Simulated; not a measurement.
**Geometry relaxation of AlNi (part 1 of 2)**

- system: AlNi (Fm-3m, 2 atoms in the cell)
- method: DFT, PBEsol, PAW with the program's default frozen-core files, scalar-relativistic, no spin polarisation

The structure was built on a prototype by a generator; it need not be a known phase. It belongs to a series of runs on one base structure; here: cell relaxed at zero pressure. Figures and captions count atoms from 1; the log counts them from 0 in places.

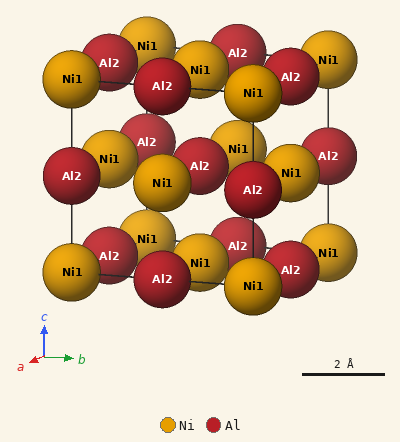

*The input geometry (spheres-only view of the cell 4 times as large as that of the calculation, set on its symmetry axes, seen slightly off an axis; atoms are numbered from 1 in the order of the input).*

Summary:

| quantity | value |
| --- | --- |
| outcome | converged |
| space group (tolerance 0.01 Å) | Fm-3m (225) |
| electrons treated | 21 |
| free energy | −6329.5230 eV |
| Fermi energy | 11.420 eV |
| pressure | 0.00 GPa |
| final volume | 27.67 Å³ |
| largest force (length of the vector) at the end | under 0.001 eV/Å |
| final cell | a = 3.395 Å, b = 3.395 Å, c = 3.395 Å, α = 60.00°, β = 60.00°, γ = 60.00° |
| hardware | 1 thread of AMD EPYC (Zen 5), 176 GiB of memory available, shared host |
| wall time | 4.8 s |
| peak memory | 0.38 GiB |

Remarks:

The run has no spin polarisation, so a magnetic state may lie lower.

The input:
```yaml
crystal:
  lattice:
    - [0.0, 2.4244436911, 2.4244436911]
    - [2.4244436911, 0.0, 2.4244436911]
    - [2.4244436911, 2.4244436911, 0.0]
  atoms:
    - { symbol: Ni, position: [0.0, 0.0, 0.0] }
    - { symbol: Al, position: [0.5, 0.5, 0.5] }
kpoints:
  mp_grid: { grid: [14, 14, 14] }
scf:
  occupations: { method: fermi_dirac, width: 0.08 }
hamiltonian:
  xc: pbesol
  pseudopotentials: { kind: paw }
output:
  forces: true
  stress: true
  write_density: true
  write_potential: true
  elf: true
  volumetric_format: npy
relax:
  f_tol: 0.005
  max_steps: 40
  cell: {}
```

Launch command:
```bash
dft run input.yaml --threads 1 --pin off --max-ram 2048MiB --backend cpu --events-out ev --progress --plain --runs-dir out
```

Output:
```
Engine: dft, x86_64-unknown-linux-gnu
Pseudopotentials: kind: paw
Pseudopotential: Ni, paw, valence charge 18, recommended cutoff 420 eV (normal), Ni.paw
Pseudopotential: Al, paw, valence charge 3, recommended cutoff 420 eV (normal), Al.paw
Functional definition: PBEsol
  exchange = pbesol_x
  correlation = pbesol_c
Crystal: 2 atoms, lattice volume = 28.501 Å³
Basis set: ecut = 420 eV, 537 PW (Γ), exchange–correlation on 48×48×48 points (8 copies of the dense FFT grid, shifted against one another)
Bands: 15, of which v1, the nominal top of the filled ones, is band 11 counted from 1 (10 counted from 0)
Symmetry: 48 space group operations
Space group: Fm-3m (ITA 225), of the structure as read, at distance tolerance 3.1e-5 Å
k-points: 104 of 2744
Non-local potential: Ni, projectors of the file, l = 0: 3, l = 1: 2, l = 2: 3, l = 3: 1
Non-local potential: Al, projectors of the file, l = 0: 2, l = 1: 2, l = 2: 1
PAW form: soft (Blöchl's): semilocal exchange-correlation on the pseudo side does not see the compensation charge
PAW frozen core: Ni, regenerated for the run's functional, and the local potential with it (the file was generated under x = pbe(κ = 0.804, μ = 0.2195149727645171), c = pbe(β = 0.06672455060314922))
PAW frozen core: Al, regenerated for the run's functional, and the local potential with it (the file was generated under x = pbe(κ = 0.804, μ = 0.2195149727645171), c = pbe(β = 0.06672455060314922))
PAW one-centre angular grid: Ni, 590 points (default); XC on 64 Gauss nodes
PAW one-centre angular grid: Al, 110 points (default); XC on 64 Gauss nodes
Initial density: superposition of atomic densities (neutral atoms: chi_scale 0, normalization atom), corrected by the library's trained network
Initial wavefunctions: pseudopotential atomic-orbital guess
Functional: x = pbesol(κ = 0.804, μ = 0.12345679012345678), c = pbesol(β = 0.046)
SCF iter   1: F=—  HF=-6329.527093 eV  |F-HF|=—  |Δ(HF+E_count)|=         —  Δρ=2.50e-2  dr2=1.08e-1  ethr=1.77e-3  ⟨swp⟩=4.9  Hψ=7256  notcnv=0
preconditioner: auto → Kerker (q_TF=auto, 2.593 Å⁻¹)  [metal: Δε(μ)=0.025 eV  Ē_g=8.221 eV  σ=0.080 eV  W_gap=0.08  n_scr=14 (ndim 8)  ℏωp=25.1 eV  f_vac=0.000  D(μ)=0.98/eV (n_scr^D=8)]
SCF iter   2: F=—  HF=-6329.515187 eV  |F-HF|=—  |Δ(HF+E_count)|=   1.19e-2  Δρ=7.03e-3  dr2=9.46e-3  ethr=5.12e-4  ⟨swp⟩=2.0  Hψ=2801  notcnv=0  defer=21
SCF iter   3: F=—  HF=-6329.514139 eV  |F-HF|=—  |Δ(HF+E_count)|=   1.05e-3  Δρ=1.56e-3  dr2=6.13e-4  ethr=4.50e-5  ⟨swp⟩=1.0  Hψ=1540  notcnv=0  defer=21
SCF iter   4: F=—  HF=-6329.514038 eV  |F-HF|=—  |Δ(HF+E_count)|=   1.02e-4  Δρ=1.87e-4  dr2=5.35e-6  ethr=2.92e-6  ⟨swp⟩=2.0  Hψ=2040  notcnv=0  defer=21
SCF iter   5: F=—  HF=-6329.514054 eV  |F-HF|=—  |Δ(HF+E_count)|=   1.65e-5  Δρ=5.91e-5  dr2=1.16e-6  ethr=2.55e-8  ⟨swp⟩=2.1  Hψ=2485  notcnv=0  defer=21
SCF iter   6: F=—  HF=-6329.514054 eV  |F-HF|=—  |Δ(HF+E_count)|=   1.56e-7  Δρ=1.91e-5  dr2=1.15e-7  ethr=5.53e-9  ⟨swp⟩=1.0  Hψ=1539  notcnv=0  defer=21
SCF iter   7: F=-6329.514054 eV  HF=-6329.514054 eV  |F-HF|=3.88e-10  |Δ(HF+E_count)|=   1.90e-8  Δρ=1.94e-6  dr2=8.46e-10  ethr=4.76e-10  ⟨swp⟩=6.6  Hψ=7661  notcnv=0
SCF 1 converged in 7 iterations: F = -6329.514054 eV  dr2 = 8.46e-10
  greatest PAW one-centre occupation: 1.001 electrons in one spin orbital (limit 2), on the Ni atom at site 0 (counted from 0), in its partial waves of l = 1
relax step   1: F+E_penalty+E_count = -6329.51405415 eV  Δ(F+E_penalty+E_count) = +0.000e0 eV  max|allowed force component| = 3.205e-31 eV/Å  Δτ_max = 0.0000 Å  P = -3.352 GPa  Ω = 28.501 Å³  (7 SCF iters, dr2 threshold 1.00e-7 eV, accepted)
Crystal: 2 atoms, lattice volume = 28.023 Å³
Initial density: handed on by an earlier stage of this run
Initial wavefunctions: those handed on with the density
iter 1 solved again at ethr=4.75e-7 eV; its pass at ethr=3.10e-3 eV (dr2=9.97e-5 eV) is discarded
SCF iter   1: F=—  HF=-6329.521492 eV  |F-HF|=—  |Δ(HF+E_count)|=         —  Δρ=6.27e-4  dr2=1.38e-4  ethr=4.75e-7  ⟨swp⟩=1.6  Hψ=9503  notcnv=0
preconditioner: auto → none  [metal: Δε(μ)=0.027 eV  Ē_g=8.418 eV  σ=0.080 eV  W_gap=0.08  n_scr=8 (ndim 8)  ℏωp=25.3 eV  f_vac=0.000  D(μ)=0.95/eV (n_scr^D=8)]
SCF iter   2: F=—  HF=-6329.521460 eV  |F-HF|=—  |Δ(HF+E_count)|=   3.25e-5  Δρ=3.22e-4  dr2=3.49e-5  ethr=4.75e-7  ⟨swp⟩=1.0  Hψ=1560  notcnv=0
iter 3 did not close the SCF: its close was put off for the readings that it lacked (scf_convergence_deferred on its scf_iter line)
SCF iter   3: F=-6329.521446 eV  HF=-6329.521446 eV  |F-HF|=1.07e-7  |Δ(HF+E_count)|=   1.40e-5  Δρ=2.28e-5  dr2=8.26e-8  ethr=1.66e-7  ⟨swp⟩=1.1  Hψ=1580  notcnv=0
iter 4 did not close the SCF: its close was put off for the readings that it lacked (scf_convergence_deferred on its scf_iter line)
SCF iter   4: F=-6329.521446 eV  HF=-6329.521446 eV  |F-HF|=2.83e-10  |Δ(HF+E_count)|=   3.91e-8  Δρ=4.54e-6  dr2=3.53e-9  ethr=3.93e-10  ⟨swp⟩=2.0  Hψ=2471  notcnv=0
iter 5 did not close the SCF: its close was put off for the readings that it lacked (scf_convergence_deferred on its scf_iter line)
SCF iter   5: F=-6329.521446 eV  HF=-6329.521446 eV  |F-HF|=7.46e-11  |Δ(HF+E_count)|=   1.16e-9  Δρ=5.12e-7  dr2=9.58e-11  ethr=1.68e-11  ⟨swp⟩=2.2  Hψ=2289  notcnv=0
SCF iter   6: F=-6329.521446 eV  HF=-6329.521446 eV  |F-HF|=5.46e-12  |Δ(HF+E_count)|=  5.09e-11  Δρ=1.41e-7  dr2=4.57e-12  ethr=1.00e-12  ⟨swp⟩=4.4  Hψ=7005  notcnv=0
SCF 2 converged in 6 iterations: F = -6329.521446 eV  dr2 = 4.57e-12
relax step   2: F+E_penalty+E_count = -6329.52144581 eV  Δ(F+E_penalty+E_count) = -7.392e-3 eV  max|allowed force component| = 2.630e-31 eV/Å  Δτ_max = 0.0000 Å  P = -1.479 GPa  Ω = 28.023 Å³  energy of the carried Pulay correction = +1.391e-4 eV  (6 SCF iters, dr2 threshold 2.00e-7 eV, accepted)
Crystal: 2 atoms, lattice volume = 27.657 Å³
iter 1 solved again at ethr=2.89e-7 eV; its pass at ethr=3.10e-3 eV (dr2=6.06e-5 eV) is discarded
SCF iter   1: F=—  HF=-6329.523204 eV  |F-HF|=—  |Δ(HF+E_count)|=         —  Δρ=4.86e-4  dr2=7.99e-5  ethr=2.89e-7  ⟨swp⟩=1.9  Hψ=9539  notcnv=0
preconditioner: auto → none  [metal: Δε(μ)=0.029 eV  Ē_g=8.509 eV  σ=0.080 eV  W_gap=0.09  n_scr=8 (ndim 8)  ℏωp=25.5 eV  f_vac=0.000  D(μ)=0.94/eV (n_scr^D=8)]
SCF iter   2: F=—  HF=-6329.523189 eV  |F-HF|=—  |Δ(HF+E_count)|=   1.50e-5  Δρ=2.50e-4  dr2=2.03e-5  ethr=2.89e-7  ⟨swp⟩=1.0  Hψ=1560  notcnv=0
iter 3 did not close the SCF: its close was put off for the readings that it lacked (scf_convergence_deferred on its scf_iter line)
SCF iter   3: F=-6329.523181 eV  HF=-6329.523181 eV  |F-HF|=5.39e-8  |Δ(HF+E_count)|=   8.54e-6  Δρ=1.59e-5  dr2=4.10e-8  ethr=9.67e-8  ⟨swp⟩=1.2  Hψ=1595  notcnv=0
iter 4 did not close the SCF: its close was put off for the readings that it lacked (scf_convergence_deferred on its scf_iter line)
SCF iter   4: F=-6329.523181 eV  HF=-6329.523181 eV  |F-HF|=2.73e-12  |Δ(HF+E_count)|=   2.30e-8  Δρ=3.26e-6  dr2=1.69e-9  ethr=1.95e-10  ⟨swp⟩=2.0  Hψ=2530  notcnv=0
iter 5 did not close the SCF: its close was put off for the readings that it lacked (scf_convergence_deferred on its scf_iter line)
SCF iter   5: F=-6329.523181 eV  HF=-6329.523181 eV  |F-HF|=3.09e-11  |Δ(HF+E_count)|=  4.88e-10  Δρ=3.10e-7  dr2=2.39e-11  ethr=8.05e-12  ⟨swp⟩=2.1  Hψ=2265  notcnv=0
SCF iter   6: F=-6329.523181 eV  HF=-6329.523181 eV  |F-HF|=3.64e-12  |Δ(HF+E_count)|=  2.00e-11  Δρ=1.03e-7  dr2=2.32e-12  ethr=1.00e-12  ⟨swp⟩=4.2  Hψ=6858  notcnv=0
SCF 3 converged in 6 iterations: F = -6329.523181 eV  dr2 = 2.32e-12
relax step   3: F+E_penalty+E_count = -6329.52318068 eV  Δ(F+E_penalty+E_count) = -1.735e-3 eV  max|allowed force component| = 1.890e-31 eV/Å  Δτ_max = 0.0000 Å  P = +0.075 GPa  Ω = 27.657 Å³  energy of the carried Pulay correction = +2.473e-4 eV  (6 SCF iters, dr2 threshold 2.00e-7 eV, accepted)
Crystal: 2 atoms, lattice volume = 27.674 Å³
iter 1 solved again at ethr=7.51e-10 eV; its pass at ethr=3.10e-3 eV (dr2=1.58e-7 eV) is discarded
SCF iter   1: F=—  HF=-6329.523167 eV  |F-HF|=—  |Δ(HF+E_count)|=         —  Δρ=2.25e-5  dr2=1.71e-7  ethr=7.51e-10  ⟨swp⟩=2.0  Hψ=8940  notcnv=0
preconditioner: auto → none  [metal: Δε(μ)=0.029 eV  Ē_g=8.502 eV  σ=0.080 eV  W_gap=0.09  n_scr=8 (ndim 8)  ℏωp=25.5 eV  f_vac=0.000  D(μ)=0.94/eV (n_scr^D=8)]
SCF iter   2: F=—  HF=-6329.523180 eV  |F-HF|=—  |Δ(HF+E_count)|=   1.25e-5  Δρ=1.17e-5  dr2=4.46e-8  ethr=7.51e-10  ⟨swp⟩=1.0  Hψ=1560  notcnv=0
iter 3 did not close the SCF: its close was put off for the readings that it lacked (scf_convergence_deferred on its scf_iter line)
SCF iter   3: F=-6329.523180 eV  HF=-6329.523180 eV  |F-HF|=2.17e-10  |Δ(HF+E_count)|=   1.87e-8  Δρ=9.93e-7  dr2=1.71e-10  ethr=2.12e-10  ⟨swp⟩=1.2  Hψ=1622  notcnv=0
iter 4 did not close the SCF: its close was put off for the readings that it lacked (scf_convergence_deferred on its scf_iter line)
SCF iter   4: F=-6329.523180 eV  HF=-6329.523180 eV  |F-HF|=7.28e-12  |Δ(HF+E_count)|=  7.00e-11  Δρ=2.06e-7  dr2=9.95e-12  ethr=1.00e-12  ⟨swp⟩=2.1  Hψ=2289  notcnv=0
iter 5 did not close the SCF: its close was put off for the readings that it lacked (scf_convergence_deferred on its scf_iter line)
SCF iter   5: F=-6329.523180 eV  HF=-6329.523180 eV  |F-HF|=0.00e0  |Δ(HF+E_count)|=  9.09e-13  Δρ=2.67e-8  dr2=2.98e-13  ethr=1.00e-12  ⟨swp⟩=1.0  Hψ=1560  notcnv=0
iter 6 did not close the SCF: its close was put off for the readings that it lacked (scf_convergence_deferred on its scf_iter line)
SCF iter   6: F=-6329.523180 eV  HF=-6329.523180 eV  |F-HF|=0.00e0  |Δ(HF+E_count)|=    0.00e0  Δρ=1.64e-8  dr2=5.88e-14  ethr=1.00e-12  ⟨swp⟩=1.0  Hψ=1560  notcnv=0
SCF iter   7: F=-6329.523180 eV  HF=-6329.523180 eV  |F-HF|=9.09e-13  |Δ(HF+E_count)|=    0.00e0  Δρ=3.13e-9  dr2=1.70e-15  ethr=1.00e-12  ⟨swp⟩=2.8  Hψ=5032  notcnv=0
SCF 4 converged in 7 iterations: F = -6329.523180 eV  dr2 = 1.70e-15
relax step   4: F+E_penalty+E_count = -6329.52317968 eV  Δ(F+E_penalty+E_count) = +1.003e-6 eV  max|allowed force component| = 3.024e-30 eV/Å  Δτ_max = 0.0000 Å  P = +0.001 GPa  Ω = 27.674 Å³  energy of the carried Pulay correction = +2.423e-4 eV  (7 SCF iters, accepted)
Initial wavefunctions: pseudopotential atomic-orbital guess (no wavefunctions were taken with the density)
iter 1 solved again at ethr=2.53e-8 eV; its pass at ethr=3.10e-3 eV (dr2=5.32e-6 eV) is discarded
SCF iter   1: F=—  HF=-6329.522950 eV  |F-HF|=—  |Δ(HF+E_count)|=         —  Δρ=3.38e-5  dr2=3.80e-8  ethr=2.53e-8  ⟨swp⟩=3.0  Hψ=11984  notcnv=0
SCF iter   2: F=—  HF=-6329.522961 eV  |F-HF|=—  |Δ(HF+E_count)|=   1.09e-5  Δρ=1.60e-5  dr2=1.91e-8  ethr=1.81e-10  ⟨swp⟩=2.0  Hψ=2655  notcnv=0
SCF iter   3: F=—  HF=-6329.522961 eV  |F-HF|=—  |Δ(HF+E_count)|=   5.95e-9  Δρ=4.13e-6  dr2=6.09e-10  ethr=9.09e-11  ⟨swp⟩=2.0  Hψ=2234  notcnv=0
SCF iter   4: F=—  HF=-6329.522961 eV  |F-HF|=—  |Δ(HF+E_count)|=  6.51e-10  Δρ=8.67e-7  dr2=4.69e-11  ethr=2.90e-12  ⟨swp⟩=2.2  Hψ=2221  notcnv=0
iter 5 did not close the SCF: its close was put off for the readings that it lacked (scf_convergence_deferred on its scf_iter line)
SCF iter   5: F=-6329.522961 eV  HF=-6329.522961 eV  |F-HF|=0.00e0  |Δ(HF+E_count)|=  3.82e-11  Δρ=1.55e-8  dr2=3.81e-14  ethr=1.00e-12  ⟨swp⟩=1.0  Hψ=1560  notcnv=0
SCF iter   6: F=-6329.522961 eV  HF=-6329.522961 eV  |F-HF|=9.09e-13  |Δ(HF+E_count)|=  9.09e-13  Δρ=3.40e-9  dr2=2.99e-15  ethr=1.00e-12  ⟨swp⟩=3.4  Hψ=5750  notcnv=0
SCF 5 converged in 6 iterations: F = -6329.522961 eV  dr2 = 2.99e-15
relax step   5: F+E_penalty+E_count = -6329.52296069 eV  Δ(F+E_penalty+E_count) = +2.190e-4 eV  max|allowed force component| = 3.090e-30 eV/Å  Δτ_max = 0.0000 Å  P = -0.005 GPa  Ω = 27.674 Å³  stress off target by 4.74e-3 GPa  SCF on the basis re-selected at this cell (its energy is not comparable with the rows above)  (6 SCF iters)
```

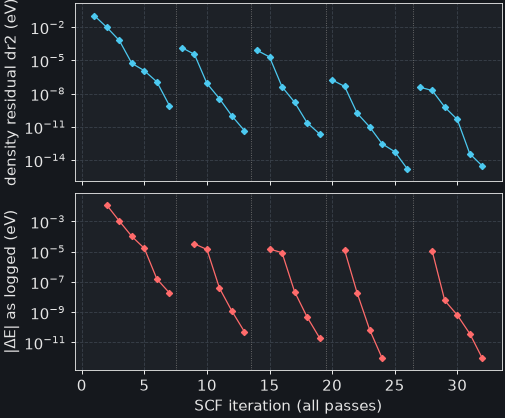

*Convergence of the self-consistent field: density residual dr2 and size of the energy change against the SCF iteration. The dotted lines part the SCF passes of the relaxation: geometry steps, rejected trials and re-solves on a re-selected basis.*

The 5 passes take 6 to 7 iterations each, 32 in all.

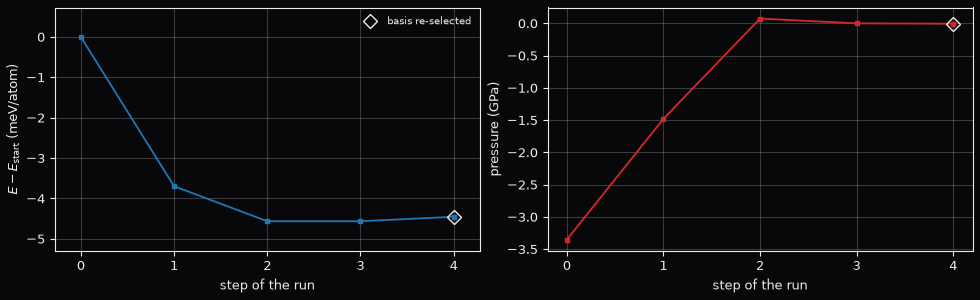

*Progress of the relaxation, step by step (the first geometry is step 0 here and step 1 in the log).*
